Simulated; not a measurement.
**Band-structure calculation of CsGeI3 (part 2 of 2)**

Continued. System: CsGeI3 (P4/mmm, 5 atoms in the cell). Method: DFT, HSE06, plane waves, PAW, no spin polarisation; cutoff 420 eV, 4×4×4 k-mesh, fixed occupations. The structure was built on a prototype by a generator; it need not be a known phase. The geometry comes from this level: r2SCAN (a point of a series of strains). It belongs to a series of runs on one base structure; here: uniaxial_x strain +0.5%.

Geometry of the input (Å; fractional positions):
```
5.9914  0.0000  0.0000
0.0000  5.9616  0.0000
0.0000  0.0000  5.9616
Cs 0.0000  0.0000  0.0000
Ge 0.5000  0.5000  0.5000
I  0.5000  0.5000  0.0000
I  0.5000  0.0000  0.5000
I  0.0000  0.5000  0.5000
```

### Output, continued
```
  k-point 2: bands = ["-42.4366", "-42.4365", "-42.4261", "-42.3917", "-42.3917", "-42.3911", "-42.3911", "-42.3814", "-42.3814", "-42.2742", "-42.2742", "-42.2733", "-42.2733", "-42.2649", "-42.2640", "-23.7469", "-23.7464", "-23.7341", "-23.7341", "-23.7332", "-18.2929", "-9.1192", "-8.6073", "-8.2751", "-4.1205", "-4.1195", "-4.1085", "-3.4637", "0.0945", "0.1266", "1.9102", "2.4622", "2.4655", "2.5696", "2.8670", "2.8782", "3.5325", "6.5324", "10.3436", "10.3586", "10.3993", "10.4242"]
  k-point 17: bands = ["-42.4365", "-42.4365", "-42.4260", "-42.3917", "-42.3916", "-42.3911", "-42.3911", "-42.3815", "-42.3815", "-42.2742", "-42.2742", "-42.2733", "-42.2733", "-42.2649", "-42.2640", "-23.7471", "-23.7465", "-23.7342", "-23.7342", "-23.7333", "-18.2911", "-8.5932", "-8.5932", "-8.5733", "-5.1275", "-4.1763", "-4.1763", "-4.1746", "1.5744", "1.5935", "1.5935", "2.7580", "2.7581", "3.5812", "3.5812", "3.5949", "4.8557", "5.7966", "5.8289", "5.8289", "9.2999", "10.3164"]
```

### File bands.tsv
```
# k_distance	band_0	band_1	band_2	band_3	band_4	band_5	band_6	band_7	band_8	band_9	band_10	band_11	band_12	band_13	band_14	band_15	band_16	band_17	band_18	band_19	band_20	band_21	band_22	band_23	band_24	band_25	band_26	band_27	band_28	band_29	band_30	band_31	band_32	band_33	band_34	band_35	band_36	band_37	band_38	band_39	band_40	band_41
# fermi_ev = 4.855677
# lock_threshold_ev = 1e-6
# [0, 0, 0] at k_distance = 0.000000
# [0, 0.5, 0] at k_distance = 0.526975
# [0.5, 0.5, 0] at k_distance = 1.051327
# [0.5, 0.5, 0.5] at k_distance = 1.578302
# levels_relative_to = fermi_ev
# free_energy_ev = -32528.452984
# largest_residual_norms_ev = 7.347e-5 7.331e-5 7.163e-5 5.097e-5 4.740e-5 8.044e-5 7.691e-5 7.521e-5 7.822e-5 6.398e-5 7.841e-5 5.177e-5 8.735e-5 7.990e-5 4.643e-5 3.270e-4 3.303e-4 4.423e-4 4.847e-4 4.975e-4 4.784e-5 3.094e-4 1.498e-4 2.445e-4 4.223e-4 4.197e-4 4.201e-4 3.501e-4 7.296e-4 7.308e-4 8.151e-4 9.434e-4 9.295e-4 9.395e-4 9.759e-4 1.099e-3 1.396e-3 9.333e-4 7.926e-4 8.261e-4 1.166e-3 9.421e-4
0.000000	-47.292396	-47.292066	-47.281738	-47.247346	-47.247346	-47.247258	-47.246284	-47.237085	-47.237085	-47.129905	-47.129905	-47.129027	-47.128860	-47.120621	-47.119638	-28.602532	-28.601896	-28.589735	-28.589735	-28.588832	-23.149656	-14.258327	-13.140067	-13.135982	-8.993423	-8.992506	-8.992506	-7.467068	-4.911298	-4.911298	-4.880147	-2.067240	-2.064109	-2.064109	-1.777396	-1.777396	-1.768863	3.747241	4.364707	4.379746	4.677534	4.677534
0.526975	-47.292234	-47.292147	-47.281742	-47.247354	-47.247337	-47.246800	-47.246773	-47.237109	-47.237079	-47.129903	-47.129899	-47.128954	-47.128943	-47.120619	-47.119649	-28.602594	-28.602033	-28.589780	-28.589731	-28.588876	-23.148580	-13.974868	-13.462985	-13.130819	-8.976148	-8.975135	-8.964185	-8.319398	-4.761174	-4.729029	-2.945490	-2.393441	-2.390222	-2.286086	-1.988724	-1.977506	-1.323192	1.676762	5.487940	5.502880	5.543584	5.568562
1.051327	-47.292230	-47.292150	-47.281672	-47.247351	-47.247330	-47.246799	-47.246772	-47.237138	-47.237133	-47.129908	-47.129901	-47.128967	-47.128951	-47.120620	-47.119645	-28.602775	-28.602034	-28.589832	-28.589779	-28.588877	-23.147671	-13.616603	-13.465803	-13.446296	-9.114617	-8.979388	-8.979267	-8.962193	-4.539134	-3.520170	-2.508166	-2.504843	-2.494331	-2.486386	-2.110085	-1.296403	-0.678011	1.388514	1.411036	5.440960	5.811078	6.090859
1.578302	-47.292167	-47.292167	-47.281685	-47.247419	-47.247295	-47.246804	-47.246804	-47.237138	-47.237138	-47.129919	-47.129898	-47.128973	-47.128973	-47.120625	-47.119670	-28.602818	-28.602192	-28.589835	-28.589835	-28.588937	-23.146798	-13.448833	-13.448833	-13.429006	-9.983213	-9.032001	-9.032001	-9.030302	-3.281304	-3.262214	-3.262214	-2.097646	-2.097531	-1.274466	-1.274466	-1.260773	0.000000	0.940876	0.973263	0.973263	4.444250	5.460677
```

### File rho_z.tsv
```
# z_ang	rho[e/angstrom^3]
# format = dft-planar-average/11
# lattice	5.991371722	0.000000000	0.000000000
# lattice	0.000000000	5.961563903	0.000000000
# lattice	0.000000000	0.000000000	5.961563903
# sites	5
# site	55	0.000000000	0.000000000	0.000000000
# site	32	2.995685861	2.980781951	2.980781951
# site	53	2.995685861	2.980781951	0.000000000
# site	53	2.995685861	0.000000000	2.980781951
# site	53	0.000000000	2.980781951	2.980781951
0.000000	5.860394e-1
0.149039	5.495464e-1
0.298078	4.536001e-1
0.447117	3.352059e-1
0.596156	2.378892e-1
0.745195	1.762762e-1
0.894235	1.326246e-1
1.043274	9.783133e-2
1.192313	7.476791e-2
1.341352	6.326182e-2
1.490391	6.255874e-2
1.639430	7.179567e-2
1.788469	9.163683e-2
1.937508	1.229095e-1
2.086547	1.671056e-1
2.235586	2.268644e-1
2.384626	3.367758e-1
2.533665	5.601051e-1
2.682704	9.048053e-1
2.831743	1.271446e0
2.980782	1.440916e0
3.129821	1.271446e0
3.278860	9.048053e-1
3.427899	5.601051e-1
3.576938	3.367758e-1
3.725977	2.268644e-1
3.875017	1.671056e-1
4.024056	1.229095e-1
4.173095	9.163683e-2
4.322134	7.179567e-2
4.471173	6.255874e-2
4.620212	6.326182e-2
4.769251	7.476791e-2
4.918290	9.783133e-2
5.067329	1.326246e-1
5.216368	1.762762e-1
5.365408	2.378892e-1
5.514447	3.352059e-1
5.663486	4.536001e-1
5.812525	5.495464e-1
```

### File v_z.tsv
```
# z_ang	v_es[eV]	v_tot[eV]
# format = dft-planar-average/11
# xc	hse06
# density_cutoff_ev	1680
# datasets	Cs=:simpson_from_first_knot:soft:fock:shift=0	Ge=:simpson_from_first_knot:soft:fock:shift=0	I=:simpson_from_first_knot:soft:fock:shift=0
# lattice	5.991371722	0.000000000	0.000000000
# lattice	0.000000000	5.961563903	0.000000000
# lattice	0.000000000	0.000000000	5.961563903
# sites	5
# site	55	0.000000000	0.000000000	0.000000000
# site	32	2.995685861	2.980781951	2.980781951
# site	53	2.995685861	2.980781951	0.000000000
# site	53	2.995685861	0.000000000	2.980781951
# site	53	0.000000000	2.980781951	2.980781951
0.000000	3.328194e0	-4.060677e0
0.149039	3.318809e0	-4.005408e0
0.298078	3.347912e0	-3.786475e0
0.447117	3.551666e0	-3.299636e0
0.596156	4.063699e0	-2.436438e0
0.745195	4.941638e0	-1.183500e0
0.894235	6.079581e0	3.055498e-1
1.043274	7.178442e0	1.710394e0
1.192313	7.930660e0	2.688184e0
1.341352	8.310577e0	3.162717e0
1.490391	8.423955e0	3.193073e0
1.639430	8.281755e0	2.831239e0
1.788469	7.840475e0	2.102631e0
1.937508	6.967218e0	8.480412e-1
2.086547	5.612309e0	-9.903306e-1
2.235586	4.059807e0	-3.065301e0
2.384626	2.767341e0	-4.890302e0
2.533665	1.972043e0	-6.172883e0
2.682704	1.630007e0	-6.882594e0
2.831743	1.561676e0	-7.171587e0
2.980782	1.569082e0	-7.235875e0
3.129821	1.561676e0	-7.171587e0
3.278860	1.630007e0	-6.882594e0
3.427899	1.972043e0	-6.172883e0
3.576938	2.767341e0	-4.890302e0
3.725977	4.059807e0	-3.065301e0
3.875017	5.612309e0	-9.903306e-1
4.024056	6.967218e0	8.480412e-1
4.173095	7.840475e0	2.102631e0
4.322134	8.281755e0	2.831239e0
4.471173	8.423955e0	3.193073e0
4.620212	8.310577e0	3.162717e0
4.769251	7.930660e0	2.688184e0
4.918290	7.178442e0	1.710394e0
5.067329	6.079581e0	3.055498e-1
5.216368	4.941638e0	-1.183500e0
5.365408	4.063699e0	-2.436438e0
5.514447	3.551666e0	-3.299636e0
5.663486	3.347912e0	-3.786475e0
5.812525	3.318809e0	-4.005408e0
```

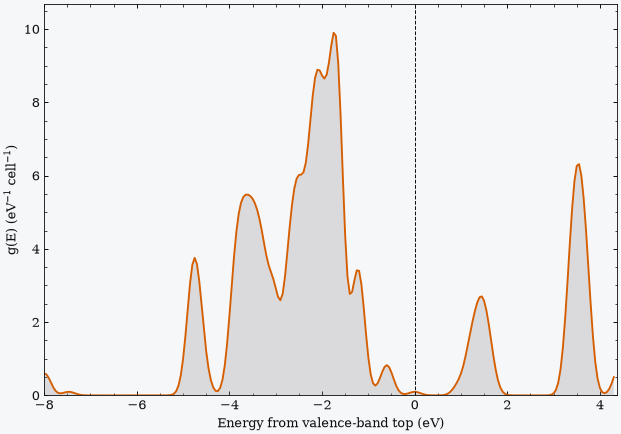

Figure 1. Density of states (the curve is built from the levels of the k mesh with Gaussians 0.3 eV wide, which also blur the band edges), with energies from the valence-band top. There is a gap of 0.94 eV on the k-point mesh. Small ripples come from the finite k-point mesh.

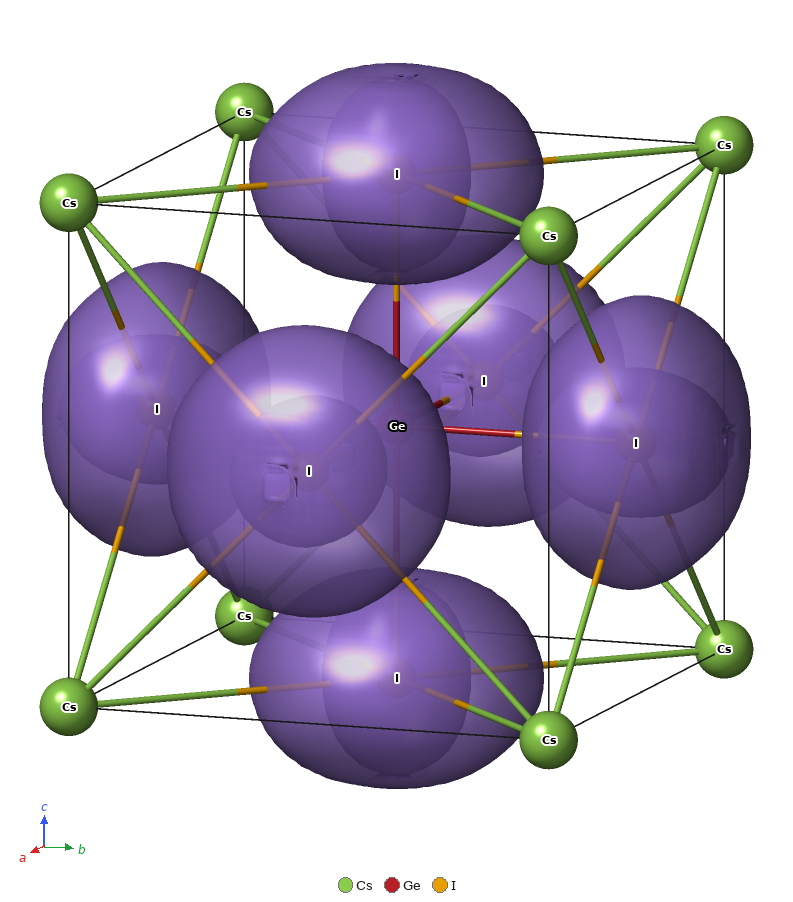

Figure 2. Isosurface of the ELF at 0.65 (purple), seen slightly off an axis. Core shells and regions of very low density are left out. Sticks mark near contacts. The outline is the cell set on symmetry axes. Profiles from the grid: Ge–I (2.98 Å): the ELF peaks at about 0.65 in the valence shell of I, 1.2 Å from its nucleus, and drops to about 0.40 between the two atoms. Cs–I (4.22 Å): the ELF peaks at about 0.80 in the valence shell of I, 1.4 Å from its nucleus, and drops to about 0 between the two atoms, as expected for ionic bonding with no shared pair. In a PAW calculation such maps are meaningful between the atoms, not at the nuclei.

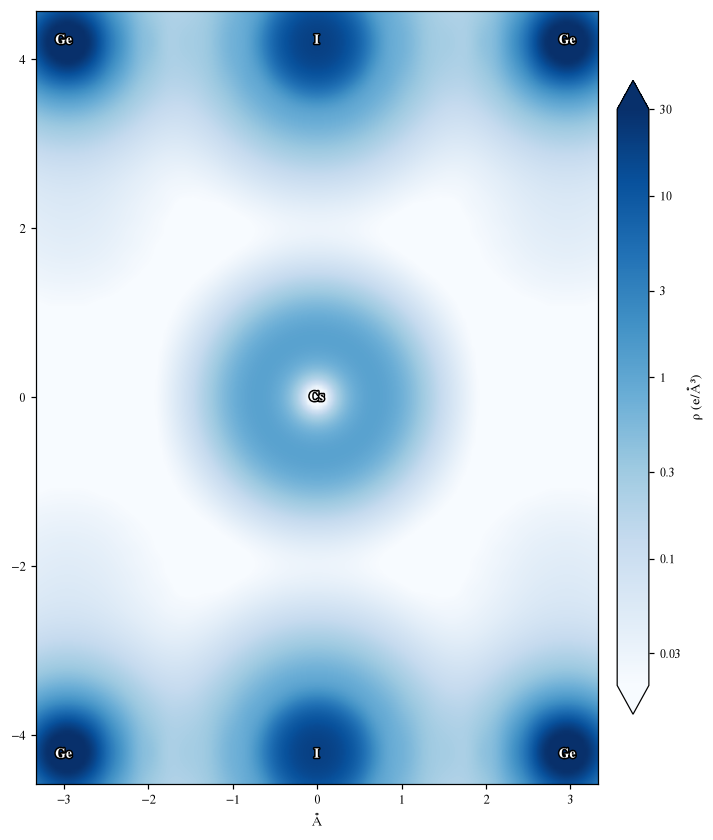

Figure 3. Valence charge density (pseudo) on the (101̄) plane of the conventional cell. Ge–I (2.98 Å): the density is about 0.27 e/Å³ at the midpoint, with its minimum of 0.23 e/Å³ about 1.3 Å from Ge. Cs–I (4.23 Å): ρ at the midpoint is about 0.03 e/Å³. The density dies away to nearly zero in the voids.

The HSE06 single point behind this (5 atoms in its input) took 81 s on 4 threads of Intel Xeon 6975P-C (Granite Rapids), with a peak memory of 3.7 GiB. Command: `dft run input.yaml --threads 4 --pin off --max-ram 4608MiB --backend cpu --events-out ev --progress --plain --runs-dir out`. The host was shared, so the time is rough. The program was a development build.
